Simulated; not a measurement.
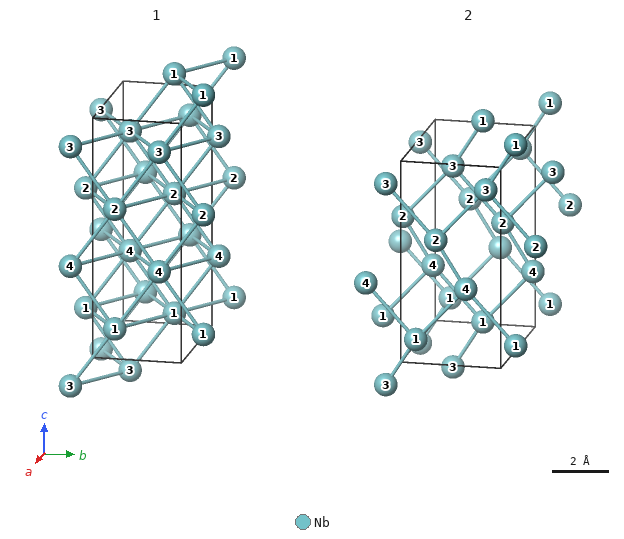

Two geometries of a crystal of Nb (built on the iodine_64 type) (coarse preliminary run), drawn at one scale. One is the start of a relaxation, the other its converged end. The picture is a ball-and-stick view of the conventional cell (2 times the calculation's cell), seen slightly off an axis. Lengths and directions refer to the drawn axes.

The calculation used DFT PBE, scalar-relativistic, plane waves, PAW. Settings: plane-wave cutoff 420 eV; k-point mesh 6 × 6 × 2; occupations gaussian; smearing width 0.1 eV; no spin polarisation; cell and atoms relaxed; force threshold 0.04 eV/Å; at most 70 steps.

### Which of the two is the end point?

Structure 1 is the relaxed one. Case: iodine type (Cmce, No. 64). The largest moves relative to the cell, 0.33 Å, are those of Nb1, Nb2, Nb3 and Nb4. Nb1 goes roughly along +b. The drawn cell changes as follows: a 5.561 → 4.942 Å (−11.1 %), b 3.676 → 3.262 Å (−11.3 %), c 7.497 → 8.930 Å (+19.1 %); the volume changes by −6.1 %. Among the contacts that change: Nb1–Nb3 2.072 → 2.765 Å, Nb1–Nb1 3.676 → 3.262 Å, Nb1–Nb1 (another image) 3.333 → 2.961 Å, Nb1–Nb3 (another image) 3.114 → 2.765 Å. Among the angles between lasting bonds that change: Nb4–Nb1–Nb4 85.3° → 72.3°, Nb3–Nb1–Nb4 169.5° → 180.0°, Nb3–Nb1–Nb4 105.2° → 107.7°. The space group (tolerance 0.01 Å) goes from Cmce (No. 64) to Fmmm (No. 69). Over 7 accepted moves (9 points after the start) the energy falls by 3.964 eV per cell of the calculation. The largest force component goes from 4 to 0.0004 eV/Å. Pressure: 15.56 GPa at the start and −0.06 GPa at the end. At 2 points the geometry stayed and the basis and grid were re-selected for the new cell (energy shift of 9.2 meV per cell of the calculation at most each time). The run took roughly 30 core-seconds on a shared host.

Limits of the set-up: the k-point mesh may be coarse for a cell with partly filled bands.
